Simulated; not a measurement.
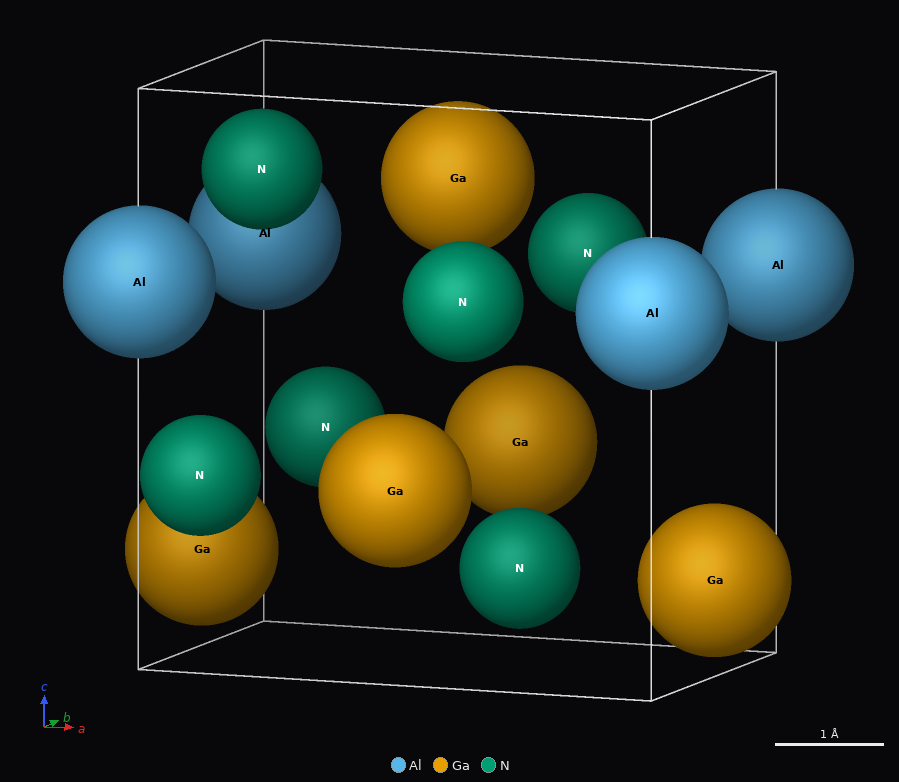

Spheres-only representation of a periodic structure, projected slightly off an axis. The conventional unit cell is drawn as a box.

AlGa₃N₄, space group Pm (No. 6), a = 5.139 Å, b = 3.163 Å, c = 5.477 Å, α = 90.00°, β = 90.04°, γ = 90.00°. Its origin is a structure type filled with these elements by a generator (whether the compound takes this form wasn't checked). Earlier steps of the study may have refined or changed the cell and positions. A calculation with the program used it as input.

This one geometry was computed with an electronic-structure code (DFT, plane waves, PAW) at five levels of theory: PBE0, r2SCAN, HSE06, PBE and PBE with spin-orbit coupling. It was relaxed beforehand with r2SCAN.

**Which level gives the highest pressure at this volume, and what does that say about its equilibrium volume?**

Highest: PBE (5.8 GPa) and PBE with spin-orbit coupling (5.8 GPa), which points to the largest equilibrium volume. Lowest, with the smallest volume: PBE0 (-0.3 GPa), r2SCAN (0.0 GPa) and HSE06 (-0.2 GPa). Levels within 0.5 GPa of each other can't be told apart.

**How does the band gap change with the level of theory?**

PBE with spin-orbit coupling: a gap of 2.43 eV, direct; PBE: a gap of 2.43 eV, direct; r2SCAN: a gap of 2.89 eV, direct; HSE06: a gap of 3.73 eV, direct; PBE0: a gap of 4.44 eV, direct.

**Collect the results in a table.**

| level | cutoff (eV) | k-mesh of the run's cell | gap (eV) | pressure (GPa) |
| --- | --- | --- | --- | --- |
| PBE0 | 420 | 4×4×4 | 4.44 | -0.3 |
| r2SCAN | 500 | 6×8×6 | 2.89 | 0.0 |
| HSE06 | 420 | 4×4×4 | 3.73 | -0.2 |
| PBE | 420 | 6×8×6 | 2.43 | 5.8 |
| PBE with spin-orbit coupling | 420 | 6×8×6 | 2.43 | 5.8 |

Gaps are taken on the k-mesh, the band path or extra points of each run.

Timing: 5 timed runs behind this (inputs of 8 atoms) took 20 to 95 s of wall time each (median 66 s), on 2 threads of AMD EPYC 7R13 (Zen 3), plus one NVIDIA H100 GPU for 3 of the runs. Of these: PBE band structure, 20 s on 2 threads; r2SCAN single point, 27 s on 2 threads; PBE0 single point, 68 s on one NVIDIA H100 GPU, with 2 threads; HSE06 single point, 95 s on one NVIDIA H100 GPU, with 2 threads. The times give a sense of scale, and aren't a controlled comparison. The hosts were shared, and the program was a development build.
